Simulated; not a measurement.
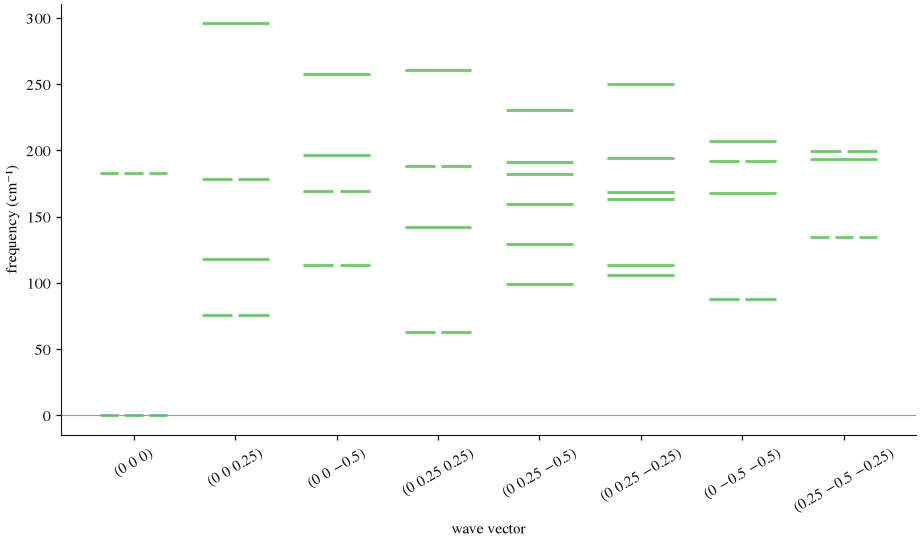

The picture above shows the phonon frequencies at several wave vectors (in fractions of the reciprocal vectors of the given cell) for KF, space group Fm-3m (No. 225) (cell built by us, not taken from a database). Imaginary frequencies are drawn as negative.

Starting cell:
```
CELL_PARAMETERS angstrom
0.00000 2.67336 2.67336
2.67336 0.00000 2.67336
2.67336 2.67336 0.00000
ATOMIC_POSITIONS crystal
K 0.50000 0.50000 0.50000
F 0.00000 0.00000 0.00000
```

How it was computed, with an electronic-structure code: harmonic phonon frequencies at the irreducible points of a q mesh with atoms at rest in the given cell, q in fractions of the reciprocal cell vectors, no long-range term at q = 0, imaginary frequencies are negative, the first points where there are many; plane waves with PAW datasets. Level: PBE with D3(BJ), no spin polarisation.

- wave cutoff: 420 eV
- k mesh: 8×8×8
- occupations: fixed
- pressure: 0 GPa
- phonon method: linear response
- q mesh: 4×4×4

Q: Are there unstable modes?

A: No frequency is imaginary, so the structure is stable to these displacements at the wave vectors computed.

Q: Where does the highest mode lie?

A: The highest mode among the wave vectors computed lies at 295.9 cm⁻¹, at (0 0 0.25) (at the zone centre itself the field of polar modes is left out).

The computed values:

```tsv
at	frequency (cm⁻¹)
(0 0 0)	0.0
(0 0 0)	0.0
(0 0 0)	0.0
(0 0 0)	182.9
(0 0 0)	182.9
(0 0 0)	182.9
(0 0 0.25)	76.0
(0 0 0.25)	76.0
(0 0 0.25)	118.1
(0 0 0.25)	178.2
(0 0 0.25)	178.2
(0 0 0.25)	295.9
(0 0 -0.5)	113.4
(0 0 -0.5)	113.4
(0 0 -0.5)	169.3
(0 0 -0.5)	169.3
(0 0 -0.5)	196.2
(0 0 -0.5)	257.3
(0 0.25 0.25)	62.7
(0 0.25 0.25)	62.7
(0 0.25 0.25)	142.3
(0 0.25 0.25)	187.8
(0 0.25 0.25)	187.8
(0 0.25 0.25)	261.0
(0 0.25 -0.5)	99.2
(0 0.25 -0.5)	129.2
(0 0.25 -0.5)	159.8
(0 0.25 -0.5)	182.1
(0 0.25 -0.5)	191.1
(0 0.25 -0.5)	230.1
(0 0.25 -0.25)	105.6
(0 0.25 -0.25)	113.2
(0 0.25 -0.25)	163.0
(0 0.25 -0.25)	168.9
(0 0.25 -0.25)	193.9
(0 0.25 -0.25)	250.3
(0 -0.5 -0.5)	87.7
(0 -0.5 -0.5)	87.7
(0 -0.5 -0.5)	167.5
(0 -0.5 -0.5)	191.8
(0 -0.5 -0.5)	191.8
(0 -0.5 -0.5)	207.0
(0.25 -0.5 -0.25)	134.8
(0.25 -0.5 -0.25)	134.8
(0.25 -0.5 -0.25)	136.6
(0.25 -0.5 -0.25)	193.5
(0.25 -0.5 -0.25)	199.3
(0.25 -0.5 -0.25)	199.3
```

The PBE+D3(BJ) phonon run behind this took 5.5 min (wall time) on one thread of Intel Xeon at 2.5 GHz (Skylake/Cascade Lake), with a peak memory of 0.83 GiB. The command was `dft run input.yaml --threads 1 --pin off --max-ram 2560MiB --backend cpu --events-out ev --progress --plain --runs-dir out`. The host was shared with other jobs. The program was a development build.
